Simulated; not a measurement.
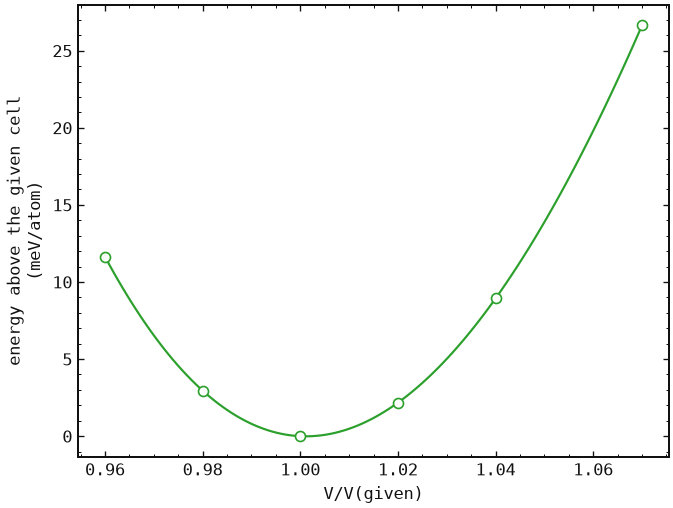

The figure shows the energy above the given cell against V/V(given) for LaS, space group Fm-3m (No. 225) (cell built by us, not taken from a database).

Structure:
```xyz
2
Lattice="0.0000 2.9398 2.9398 2.9398 0.0000 2.9398 2.9398 2.9398 0.0000" Properties=species:S:1:pos:R:3 pbc="T T T"
La    2.9398    2.9398    2.9398
S     0.0000    0.0000    0.0000
```

How it was computed, with an electronic-structure code: plane-wave density functional theory, PAW datasets, Gaussian smearing 0.05 eV: equation of state, the given cell scaled in volume with shape and atoms relaxed at each volume (as far as symmetry leaves them free); third-order Birch-Murnaghan fit. Level: PBE, spin-orbit.

PAW set soft_2; wave cutoff 420 eV; k mesh 10×10×10; symmetry use detected.

V(given) is 25.41 Å³/atom.

This calculation gives: equilibrium volume 25.44 Å³/atom and bulk modulus 80.3 GPa.

Now S is replaced by As on all its sites, which gives LaAs in the same structure. Predict the effect.

The equilibrium volume rises from 25.44 to 29.69 Å³/atom (+17 %) and the bulk modulus falls from 80.3 to 64.6 GPa (−20 %).

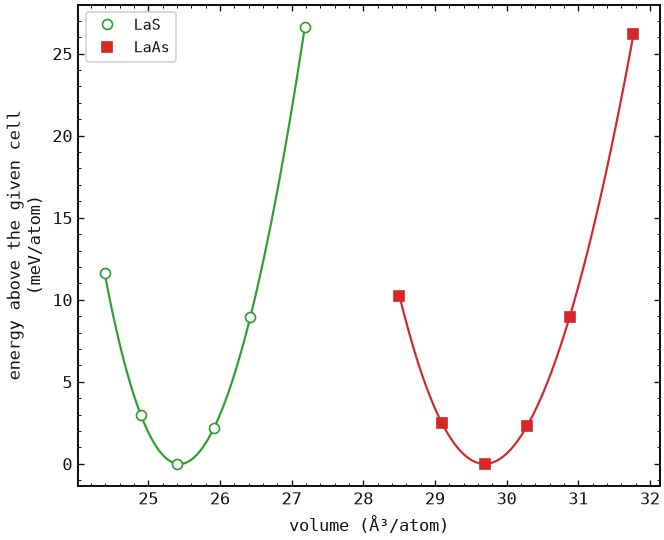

The two results together.

V0 and the bulk modulus come from third-order Birch–Murnaghan fits.

Time and hardware: 12 of the runs behind this (inputs of 2 atoms) needed 1.5 to 43 s of wall time each (median 8 s), on 4 threads of AMD EPYC (Zen 3) or AMD EPYC 9B45 (Zen 5). Launch command: `dft run input.yaml --threads 4 --pin off --max-ram 8192MiB --backend cpu --events-out ev --progress --plain --runs-dir out`. The hosts were shared, and the program was a development build.
